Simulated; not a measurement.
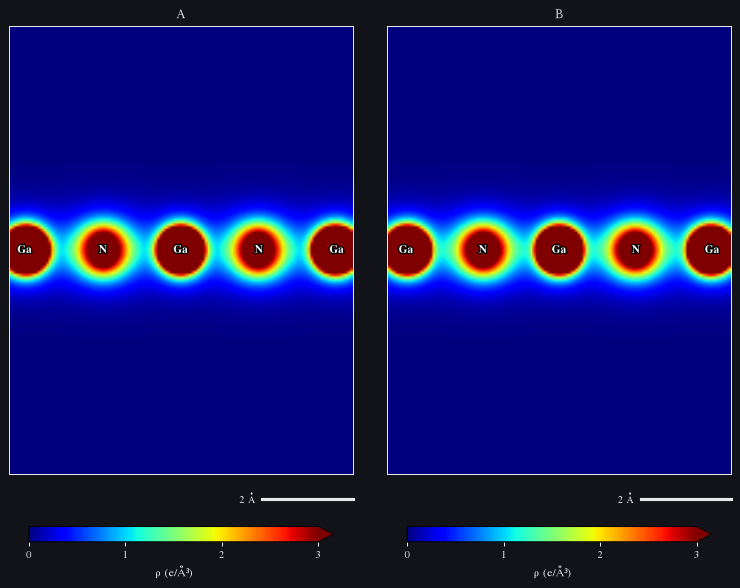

GaN. The valence electron density of two cells that differ in size, on the (110) plane of each (indices in the axes of the calculation cell), at one length scale and on one colour scale; one has 40.2 and the other 42.6 Å³ an atom.

Computed with Kohn-Sham DFT of a periodic cell, PBE, built-in PAW.

Core electrons are frozen (PAW), and the valence fields are smoothed inside the atomic spheres.

The larger cell:

```
Ga N
1.0
     5.33296    0.00000    0.00000
    -2.66648    4.61848    0.00000
     0.00000    0.00000    3.45659
Ga N
1 1
Direct
  0.00000 0.00000 0.50000
  0.00000 0.00000 0.00000
```

The smaller cell: a = 5.230 Å, b = 5.230 Å, c = 3.390 Å, α = 90.00°, β = 90.00°, γ = 120.00°.

### Which panel shows the smaller cell, and what does the compression change?

Panel B is the smaller cell, by 6 % in volume. From the larger cell to the smaller, the shortest Ga–N contact goes from 1.73 to 1.70 Å, and the density at its midpoint from 1.1 to 1.2 e/Å³; the pressure goes from −2.4 to 0.0 GPa; the Kohn–Sham gap goes from 0.90 eV to 1.2 eV.

Of two timed runs behind this (PBE single point; inputs of 2 atoms), the shorter needed 1.9 s of wall time and the longer 2 s, on one thread of Intel Xeon at 2.3 GHz. The hosts were shared, so the times are rough. The program was a development build.
